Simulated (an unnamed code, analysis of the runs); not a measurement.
# A homologous series of junctions, from (CH2)2 chain with direct metal-carbon ends, between Au (111) faces with adatoms, part 2 of 5

How fast does the conductance fall as the molecule grows?

unnamed code; DFT PBE, plane waves, PAW; relaxation of a junction, electrodes held but for their tips (the session's first sound run).

So far. Step 2 (Relaxing the junction, 80 atoms, molecule alkane C2 …): The largest force component on a free atom ends at 0.043 eV/Å, under the limit of 0.05. The apex atoms end 4.86 Å apart, and their nearest bridge atoms lie at 2.18 Å (Au–C) and 2.18 Å (Au–C).

**3. Transmission, 80 atoms, molecule alkane C2, direct metal-carbon ends, units 2**

This step: DFT PBE, plane waves, PAW; transmission of a junction between electrodes (unnamed code).

The cell is now read as a scatterer between two semi-infinite leads, named by two sites one period apart. The scattering states in its self-consistent potential are matched to the leads' states at each energy. A mesh across the current samples the surface zone of the faces.

File input.yaml:

```yaml
crystal:
  lattice:
    - [8.8246926292, 0.0, 0.0]
    - [4.4123463146, 7.6424079975, 0.0]
    - [0.0, 0.0, 26.1144672557]
  atoms:
    - { symbol: Au, position: [0.722222222, 0.722222222, -4.0e-10] }
    - { symbol: Au, position: [0.722222222, 0.055555556, -4.0e-10] }
    - { symbol: Au, position: [0.722222222, 0.388888889, -4.0e-10] }
    - { symbol: Au, position: [0.055555556, 0.722222222, -4.0e-10] }
    - { symbol: Au, position: [0.055555556, 0.055555556, -4.0e-10] }
    - { symbol: Au, position: [0.055555556, 0.388888889, -4.0e-10] }
    - { symbol: Au, position: [0.388888889, 0.722222222, -4.0e-10] }
    - { symbol: Au, position: [0.388888889, 0.055555556, -4.0e-10] }
    - { symbol: Au, position: [0.388888889, 0.388888889, -4.0e-10] }
    - { symbol: Au, position: [0.833333333, 0.833333333, 0.0919711316] }
    - { symbol: Au, position: [0.833333333, 0.166666667, 0.0919711316] }
    - { symbol: Au, position: [0.833333333, 0.5, 0.0919711316] }
    - { symbol: Au, position: [0.166666667, 0.833333333, 0.0919711316] }
    - { symbol: Au, position: [0.166666667, 0.166666667, 0.0919711316] }
    - { symbol: Au, position: [0.166666667, 0.5, 0.0919711316] }
    - { symbol: Au, position: [0.5, 0.833333333, 0.0919711316] }
    - { symbol: Au, position: [0.5, 0.166666667, 0.0919711316] }
    - { symbol: Au, position: [0.5, 0.5, 0.0919711316] }
    - { symbol: Au, position: [0.944444444, 0.944444444, 0.1839422641] }
    - { symbol: Au, position: [0.944444444, 0.277777778, 0.1839422641] }
    - { symbol: Au, position: [0.944444444, 0.611111111, 0.1839422641] }
    - { symbol: Au, position: [0.277777778, 0.944444444, 0.1839422641] }
    - { symbol: Au, position: [0.277777778, 0.277777778, 0.1839422641] }
    - { symbol: Au, position: [0.277777778, 0.611111111, 0.1839422641] }
    - { symbol: Au, position: [0.611111111, 0.944444444, 0.1839422641] }
    - { symbol: Au, position: [0.611111111, 0.277777778, 0.1839422641] }
    - { symbol: Au, position: [0.611111111, 0.611111111, 0.1839422641] }
    - { symbol: Au, position: [0.055555556, 0.055555556, 0.2759133966] }
    - { symbol: Au, position: [0.055555556, 0.388888889, 0.2759133966] }
    - { symbol: Au, position: [0.055555556, 0.722222222, 0.2759133966] }
    - { symbol: Au, position: [0.388888889, 0.055555556, 0.2759133966] }
    - { symbol: Au, position: [0.388888889, 0.388888889, 0.2759133966] }
    - { symbol: Au, position: [0.388888889, 0.722222222, 0.2759133966] }
    - { symbol: Au, position: [0.722222222, 0.055555556, 0.2759133966] }
    - { symbol: Au, position: [0.722222222, 0.388888889, 0.2759133966] }
    - { symbol: Au, position: [0.722222222, 0.722222222, 0.2759133966] }
    - { symbol: Au, position: [0.4971962627, 0.4985158134, 0.3609444179] }
    - { symbol: C, position: [0.4298897035, 0.4965472181, 0.4409763031] }
    - { symbol: C, position: [0.5701102965, 0.5034527819, 0.4670525642] }
    - { symbol: H, position: [0.4271626176, 0.374139979, 0.4429378446] }
    - { symbol: H, position: [0.2998079093, 0.6130524504, 0.4425036595] }
    - { symbol: H, position: [0.7001920907, 0.3869475496, 0.4655252078] }
    - { symbol: H, position: [0.5728373824, 0.625860021, 0.4650910226] }
    - { symbol: Au, position: [0.5028037373, 0.5014841866, 0.5470844493] }
    - { symbol: Au, position: [0.277777778, 0.277777778, 0.6321154706] }
    - { symbol: Au, position: [0.277777778, 0.611111111, 0.6321154706] }
    - { symbol: Au, position: [0.277777778, 0.944444444, 0.6321154706] }
    - { symbol: Au, position: [0.611111111, 0.277777778, 0.6321154706] }
    - { symbol: Au, position: [0.611111111, 0.611111111, 0.6321154706] }
    - { symbol: Au, position: [0.611111111, 0.944444444, 0.6321154706] }
    - { symbol: Au, position: [0.944444444, 0.277777778, 0.6321154706] }
    - { symbol: Au, position: [0.944444444, 0.611111111, 0.6321154706] }
    - { symbol: Au, position: [0.944444444, 0.944444444, 0.6321154706] }
    - { symbol: Au, position: [0.388888889, 0.388888889, 0.7240866031] }
    - { symbol: Au, position: [0.388888889, 0.722222222, 0.7240866031] }
    - { symbol: Au, position: [0.388888889, 0.055555556, 0.7240866031] }
    - { symbol: Au, position: [0.722222222, 0.388888889, 0.7240866031] }
    - { symbol: Au, position: [0.722222222, 0.722222222, 0.7240866031] }
    - { symbol: Au, position: [0.722222222, 0.055555556, 0.7240866031] }
    - { symbol: Au, position: [0.055555556, 0.388888889, 0.7240866031] }
    - { symbol: Au, position: [0.055555556, 0.722222222, 0.7240866031] }
    - { symbol: Au, position: [0.055555556, 0.055555556, 0.7240866031] }
    - { symbol: Au, position: [0.5, 0.5, 0.8160577356] }
    - { symbol: Au, position: [0.5, 0.833333333, 0.8160577356] }
    - { symbol: Au, position: [0.5, 0.166666667, 0.8160577356] }
    - { symbol: Au, position: [0.833333333, 0.5, 0.8160577356] }
    - { symbol: Au, position: [0.833333333, 0.833333333, 0.8160577356] }
    - { symbol: Au, position: [0.833333333, 0.166666667, 0.8160577356] }
    - { symbol: Au, position: [0.166666667, 0.5, 0.8160577356] }
    - { symbol: Au, position: [0.166666667, 0.833333333, 0.8160577356] }
    - { symbol: Au, position: [0.166666667, 0.166666667, 0.8160577356] }
    - { symbol: Au, position: [0.611111111, 0.611111111, 0.9080288676] }
    - { symbol: Au, position: [0.611111111, 0.944444444, 0.9080288676] }
    - { symbol: Au, position: [0.611111111, 0.277777778, 0.9080288676] }
    - { symbol: Au, position: [0.944444444, 0.611111111, 0.9080288676] }
    - { symbol: Au, position: [0.944444444, 0.944444444, 0.9080288676] }
    - { symbol: Au, position: [0.944444444, 0.277777778, 0.9080288676] }
    - { symbol: Au, position: [0.277777778, 0.611111111, 0.9080288676] }
    - { symbol: Au, position: [0.277777778, 0.944444444, 0.9080288676] }
    - { symbol: Au, position: [0.277777778, 0.277777778, 0.9080288676] }
kpoints:
  mp_grid: { grid: [4, 4, 1] }
scf:
  occupations: { method: fermi_dirac, width: 0.1 }
hamiltonian:
  xc: pbe
output:
  transmission: { leads: [[71, 0]], e_range: [-0.7, 0.7], de: 0.035, kmesh: [4, 4] }
  dos: { projected: true, e_range: [-5, 4] }
  write_potential: true
  write_density: true
  volumetric_format: npy
```

On the command line:

```console
$ dft run input.yaml --threads 16 --pin off --max-ram 61440MiB --backend cuda --events-out ev --progress --plain --runs-dir out --max-vram 78GiB
```

Numbers of over 12 decimals in the logs are rounded to 6 here.

The log of the run:

```text
[...]
Crystal: 80 atoms, lattice volume = 1761.209 Å³
Basis set: ecut = 420 eV, 34497 PW (Γ)
Bands: 851, of which v1, the nominal top of the filled ones, is band 709 counted from 1 (708 counted from 0)
Symmetry: 2 space group operations
[...]
k-points: 10 of 16
[...]
SCF iter   1: F=—  HF=-973609.751035 eV  |F-HF|=—  |Δ(HF+E_count)|=         —  Δρ=3.91e-3  dr2=1.04e1  ethr=1.77e-3  ⟨swp⟩=5.3  Hψ=30303  notcnv=0  defer=813
[...]
SCF iter   8: F=-973609.514746 eV  HF=-973609.514746 eV  |F-HF|=3.00e-8  |Δ(HF+E_count)|=   7.81e-8  Δρ=2.17e-6  dr2=9.76e-8  ethr=7.05e-12  ⟨swp⟩=14.6  Hψ=41439  notcnv=0
SCF 1 converged in 8 iterations: F = -973609.514746 eV  dr2 = 9.76e-8
[...]
transmission: 44 of 420 steps passed
transmission: 84 of 420 steps passed
[...]
transmission: 420 of 420 steps passed
[...]
SCF converged after 8 iterations
[...]
--- Transmission ---
  basis      : 595 plane waves across, 42 finite elements along
  points     : 10, standing for a mesh of 4 x 4
  on the GPU : 10 of these points
  filling    : by the input's occupations and mesh, since the crystals that have channels conduct as metals do. If one of these is a semiconductor, that mesh has misplaced its level
  energies   : 41 from -0.700000 to 0.700000 eV about the Fermi level, 0.035000 eV apart; the leads are filled to 0.000000 eV, and channels, transmission and decay are at 0.000000 eV
  crystal 0  : Au9, at the sites [71, 0], period 2.4018 Å, over 19.21 Å; its Hamiltonian steps by up to 20.4 meV
    offset         : up to 0.0000 Å between an atom of the period and one for which it stands
    filled         : 1.2 meV over the level at which it is neutral
    channels       : 7.687500e0 a spin
    conductance    : 8.8236e14 S/m² at 300 K; may be off by some 0.0 % by where its bands' edges are placed, 11.5 % from the k-mesh, 0.0 % from the distance to neutral
  junction   : crystal 0 to crystal 0, -0.50 to 23.21 Å
    transmission   : 9.320080e-1 a spin
    conductance    : 1.0693e14 S/m² at 300 K (8.5502e13 on every other point, 1.0641e14 on every other energy)
    error estimate : 0.5 % from the energy spacing and 0.3 % from band edges of the leads and from resonances (wavevectors taken as independent; lower de), 40.3 % from the k-mesh, 1.3 % from the steps of its leads' Hamiltonians or their offsets (lay more layers), 0.0 % from the distance to neutral
    resistance     : 8.2193e-3 Ω µm² beyond half of each lead's own
```

The job ended after 3.8 min (1 × NVIDIA GB200 with 16 threads of Arm Neoverse V2, shared host; peak memory 17 GiB; 26 min of CPU time).

Numbers from this step:

```
energy at zero smearing                                      : -973609.0388 eV
transmission at the Fermi level (a spin, zone mean)          : 0.9320
potential step in the lower lead                             : 20.4 meV
conductance of the junction                                  : 0.9308 G₀
conductance of the bulk lead, a 3×3 cell, mean over the mesh : 7.680 G₀
channels of the bulk lead, one spin, mean over the mesh      : 7.688
```

Table of transmission, one spin by energy, zero at the Fermi level:

```csv
energy (eV),"transmission, one spin"
-0.700,0.798
-0.595,0.831
-0.490,0.870
-0.385,0.914
-0.315,0.958
-0.210,0.918
-0.105,0.927
0.000,0.932
0.105,0.925
0.210,0.801
0.315,0.931
0.385,0.612
0.490,0.605
0.595,0.65
0.700,0.783
```

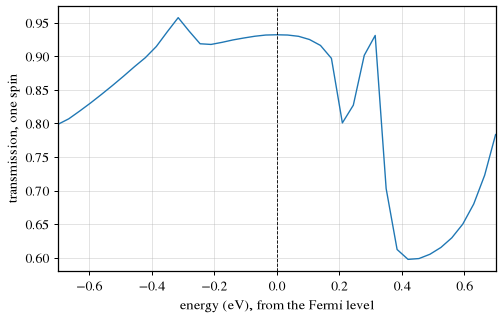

Transmission, one spin, plotted against energy.

The open channels of the lead, one spin by energy, zero at the Fermi level:

```csv
energy (eV),"open channels of the lead, one spin"
-0.700,5.69
-0.595,5.81
-0.490,5.81
-0.385,6.56
-0.280,7.69
-0.175,7.69
-0.070,7.69
0.000,7.69
0.070,7.69
0.175,7.69
0.280,7.31
0.385,7.31
0.490,7.31
0.595,7.31
0.700,7.31
```

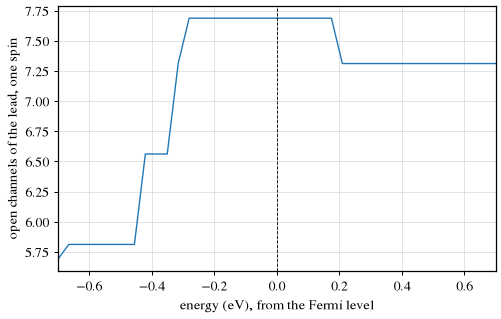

Open channels of the lead, one spin against energy.

The planar mean of the electrostatic potential energy, less the Fermi level oscillates, so the rows of the table below give means over windows of 2.47 Å about each position, cut where the curve ends. Its maxima inside the range that stand out by 2 % of the span (Å: eV): 1.2: 0.893, 3.6: 0.926, 6.1: 0.845, 8.7: 3.18, 10.4: 4.24, 13.1: 4.28, 15.1: 3.17, 17.7: 0.975, 20.2: 0.876, 22.5: 0.914, 25.0: 0.888. Its minima: 2.5: -16.1, 4.8: -16.2, 7.3: -16.0, 9.4: 2.61, 12.0: 1.95, 14.4: 2.61, 16.5: -16.0, 18.9: -16.2, 21.3: -16.2, 23.8: -16.1.

Planar mean of the electrostatic potential energy, less the Fermi level against z; means over each step:

```csv
z (Å),"planar mean of the electrostatic potential energy, less the Fermi level (eV)"
1.24,-8.03
3.71,-8.05
6.17,-7.97
8.64,-0.555
11.11,3.09
13.58,3.36
16.05,-6.55
18.52,-7.72
20.99,-7.68
23.46,-7.60
25.93,-5.65
```

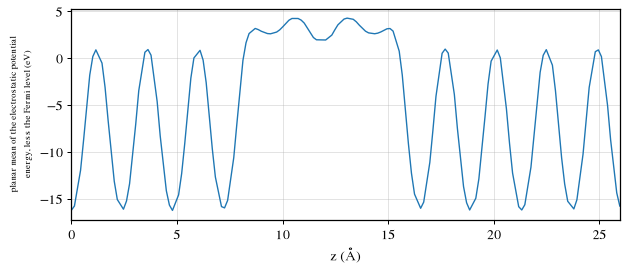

Planar mean of the electrostatic potential energy, less the Fermi level against z.

By hand: the program gives 1.0693 × 10^14 S/m² over the cell's cross-section of 67.44 Å² = 6.744 × 10^-19 m², so one cell conducts 7.212 × 10^-5 S. Divided by G0 = 2e²/h = 7.748 × 10^-5 S this is 0.931 G0, a resistance of 13.9 kΩ.

The conductance is 0.931 G₀. The value hangs on where a semilocal functional puts the molecule's levels, which is known only roughly. The lead's Hamiltonian steps by 20.4 meV, which the program lets pass, though it counts in the error estimate. The largest term of the program's error estimate is 40 %, from the k-mesh.

**4. Conductance and thermopower from T(E), 80 atoms**

This step: Landauer integrals over the computed T(E), interpolated linearly between its energies (analysis of the runs above).

Conductance and thermopower are moments of T(E) over the thermal window; sliding the window along E stands for a gate that leaves T(E) rigid.

This step gave:

- conductance at 300 K, interpolated from T(E): 0.9308 G₀
- thermopower at 300 K: 0.1253 μV/K
- Lorenz number over L0: 0.9940

T(E) held rigid; rough near sharp steps of T(E). The conductance at 300 K by shift of the leads' level:

```csv
shift of the leads' level (eV),conductance at 300 K (G₀)
-0.350,0.930
-0.300,0.937
-0.250,0.928
-0.200,0.922
-0.150,0.924
-0.100,0.927
-0.050,0.93
0.000,0.931
0.050,0.928
0.100,0.920
0.150,0.897
0.200,0.858
0.250,0.852
0.300,0.843
0.350,0.742
```

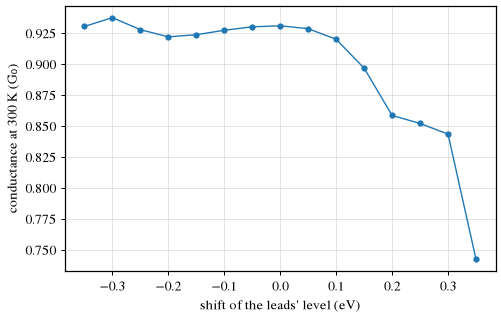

Conductance at 300 K against shift of the leads' level.

T(E) held rigid; rough near sharp steps of T(E). The thermopower at 300 K by shift of the leads' level:

```csv
shift of the leads' level (eV),thermopower at 300 K (μV/K)
-0.350,-2.40
-0.300,0.330
-0.250,1.29
-0.200,0.247
-0.150,-0.425
-0.100,-0.492
-0.050,-0.277
0.000,0.125
0.050,0.856
0.100,2.41
0.150,5.06
0.200,4.5
0.250,0.333
0.300,9.28
0.350,21.2
```

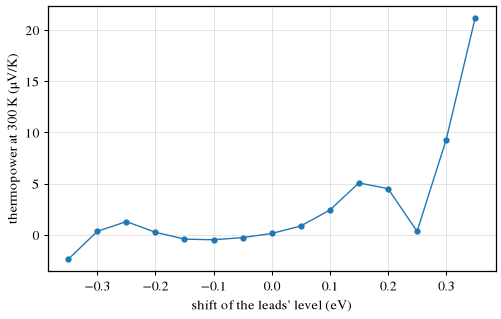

Thermopower at 300 K against shift of the leads' level.

The two levels move by half the bias each and T(E) is held rigid. Table of current from the zero-bias T(E) by bias:

```csv
bias (V),current from the zero-bias T(E) (μA)
0.000,0
0.100,7.21
0.200,14.4
0.300,21.5
0.400,28.5
0.500,35.4
0.600,42.3
0.700,49.0
0.800,55.2
```

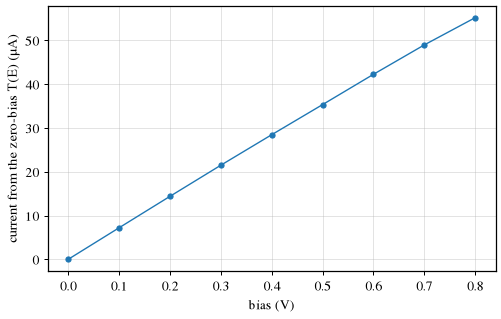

Current from the zero-bias T(E) against bias.

By hand, Mott's formula: S = −(π²k²T/3e) d ln T/dE, and π²k²T/3e = 7.33 μV/K × eV at 300 K. The computed T is 0.930 at -0.070 eV and 0.930 at +0.070 eV, so d ln T/dE ≈ -7.7e-4 per eV and S ≈ 0.00563 μV/K, against 0.125 from the integrals.

The thermopower is 0.125 μV/K. The Lorenz ratio is 0.99, where the Wiedemann-Franz law gives 1. These values rest on a semilocal level alignment and on the mesh across the current. Moving the level by up to 0.1 eV either way gives -0.49 to 2.4 μV/K.

(Part 2 of 5 ends here.)

[Logs are printed without paths, hosts, clocks, repeated set-up lines and the standing remarks that a program may print on its own settings, such as how far it seeks lower states.]

[Hosts, paths, dates, database ids (printed as entryN), source tags and the programs' standing remarks are cut or masked in the printed files.]
